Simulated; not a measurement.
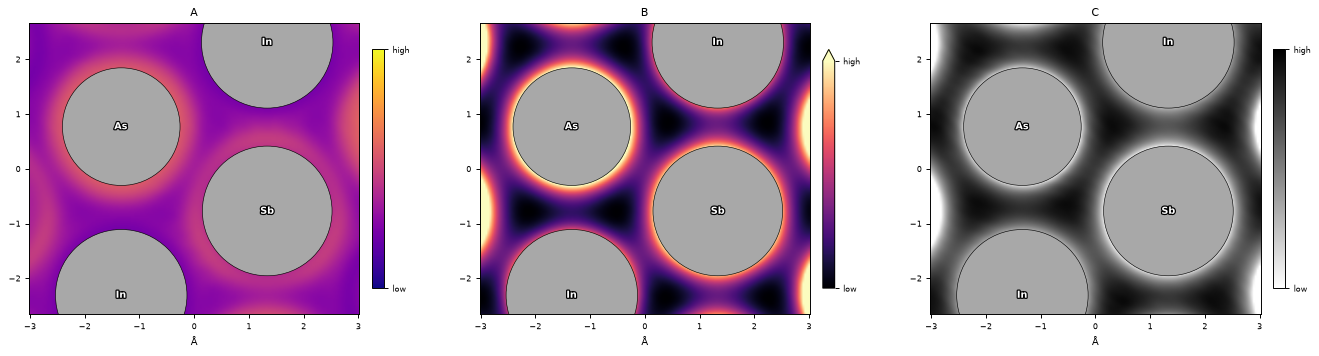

In$_{2}$SbAs: 3 fields on the (001) plane of the conventional cell, with unlabelled colour scales. Grey discs cover the atomic cores.

Space group P-6m2; a structure generated by program, which may or may not match a known phase.

Level of theory: DFT PBE, scalar-relativistic, plane waves, PAW.

Match the panels to the quantities (electron localisation function, electrostatic potential energy of an electron and valence pseudo-density).

Panel A: electron localisation function. Panel B: valence pseudo-density. Panel C: electrostatic potential energy of an electron (low next to the atoms, rising into the space between them). From the grid: In–As (3.08 Å): ρ at the midpoint is about 0.18 e/Å³; the ELF is about 0.30 at the midpoint. In–Sb (3.08 Å): ρ is about 0.21 e/Å³ halfway; the ELF is about 0.40 at the midpoint; no localised pair shows between them.

Run time: the PBE cell relaxation behind this (4 atoms in its input) needed 5.7 min of wall time on one thread of Intel Xeon at 2.7 GHz, with a peak memory of 0.69 GiB. The host was shared, and the program was a development build.
